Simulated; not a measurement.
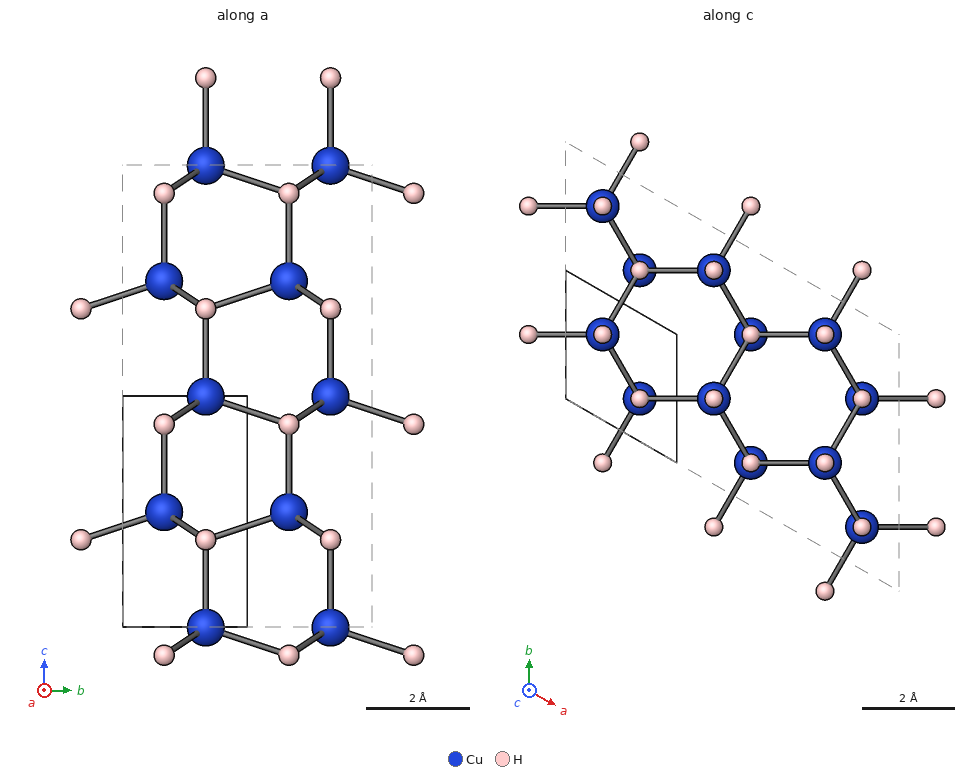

We look at a ball-and-stick model of the crystal along the a axis and along the c axis. The picture spans 3×2×2 cells, one conventional unit cell being drawn with solid lines. Some atoms of the next cells are drawn as well.

CuH, space group P6_3mc (No. 186), a = 2.80 Å, b = 2.80 Å, c = 4.49 Å, α = 90.00°, β = 90.00°, γ = 120.00°.

Method used: DFT, PBE, plane waves, PAW. It ran with plane-wave cutoff 420 eV, k-mesh 12×12×6, Fermi-Dirac smearing of 0.02 eV, no spin polarisation.

Metal or not?

A semiconductor at this level, with a gap of 0.59 eV, indirect; the smallest direct gap is 1.45 eV.

How far is the cell from zero pressure?

The computed pressure is 7.5 GPa (compressed: it would expand).

The model was built from a structure type filled with these elements by a generator (whether the compound takes this form wasn't checked). The cell was then strained or its atoms displaced on purpose. It went into a calculation with the program.

At this level of theory the cell isn't at rest (compressed, at 7 GPa), so its distances can differ from those at equilibrium, the more so the softer the solid.

Time and hardware: the PBE single point behind this (4 atoms in its input) took 7.4 s on 2 threads (processor not recorded). The command was `dft run input.yaml --threads 2 --pin off --max-ram 2211MiB --backend cpu --events-out ev --progress --plain --runs-dir out`. The program was a development build.
